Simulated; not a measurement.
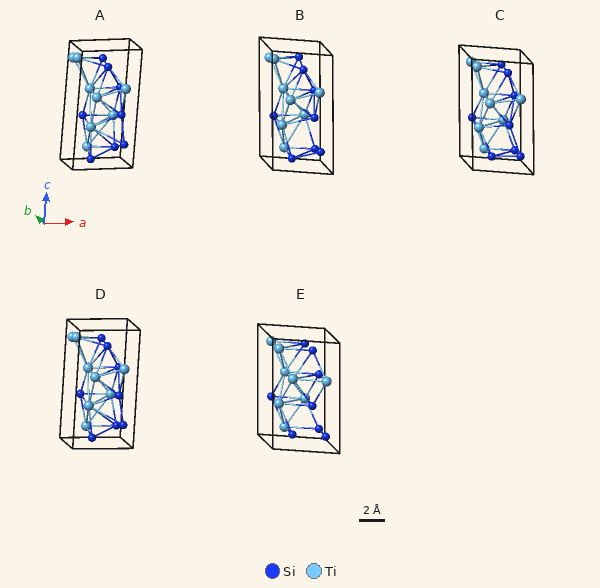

5 geometries from one relaxation of solid TiSi (a generated structure, set up in P1) (coarse preliminary run), in shuffled order. A ball-and-stick model of the cell of the calculation, seen slightly off an axis.

Case: elements placed on the hcp lattice at random.

All numbers below come from DFT PBEsol, scalar-relativistic, plane waves, PAW. Settings: plane-wave cutoff 420 eV; k-point mesh 3 × 3 × 2; occupations gaussian; smearing width 0.1 eV; mesh shifted by (0, 0, 0.5); no spin polarisation; cell and atoms relaxed; force threshold 0.04 eV/Å; at most 50 steps.

Q: Put them in the order of the run, from the start to the converged end.

A: E, C, B, D, A. They are steps 0, 2, 5, 9, 17, at +305 meV per atom, +119 meV per atom, +63.0 meV per atom, +27.4 meV per atom relative to the last. The largest move relative to the cell is that of a Si atom, 0.96 Å along [−3 0 −1]. Largest moves by element: Si 0.96 Å, Ti 0.89 Å. The volume changes by −10.5 %, with a 5.748 → 5.161 Å (−10.2 %), b 5.748 → 5.320 Å (−7.5 %), c 9.197 → 9.974 Å (+8.4 %), α 90.0° → 95.0°, β 90.0° → 79.6°, γ 120.0° → 119.0°. Some distances before and after: Si–Ti 4.995 → 3.279 Å, Si–Si 2.784 → 4.488 Å, Si–Ti 4.925 → 3.279 Å, Si–Si 2.852 → 4.488 Å. Bonds break, among them: Ti–Ti (2.81 → 3.66 Å). Bond angles that change, for instance: Ti–Si–Ti 179.0° → 141.2°, Ti–Si–Ti 178.4° → 141.2°, Ti–Si–Ti 120.9° → 85.9°. The space group (tolerance 0.01 Å) goes from P1 (No. 1) to C2 (No. 5). After 15 accepted moves (17 points after the start) the energy has fallen by 305 meV per atom. Largest force component: 1.3 eV/Å at the start, 0.011 eV/Å at the end. Pressure: −12.22 GPa at the start and −0.01 GPa at the end. At 2 points the geometry stayed and the basis and grid were re-selected for the new cell (energy shift of 0.7 meV per atom at most each time).

The PBEsol cell relaxation behind this (16 atoms in its input) took 2 min (wall time) on 4 threads of Arm Neoverse V2, with a peak memory of 0.77 GiB. The command was `dft run input.yaml --threads 4 --pin off --max-ram 9216MiB --backend cpu --events-out ev --progress --plain --runs-dir out`. The host was shared with other jobs. The program was a development build.
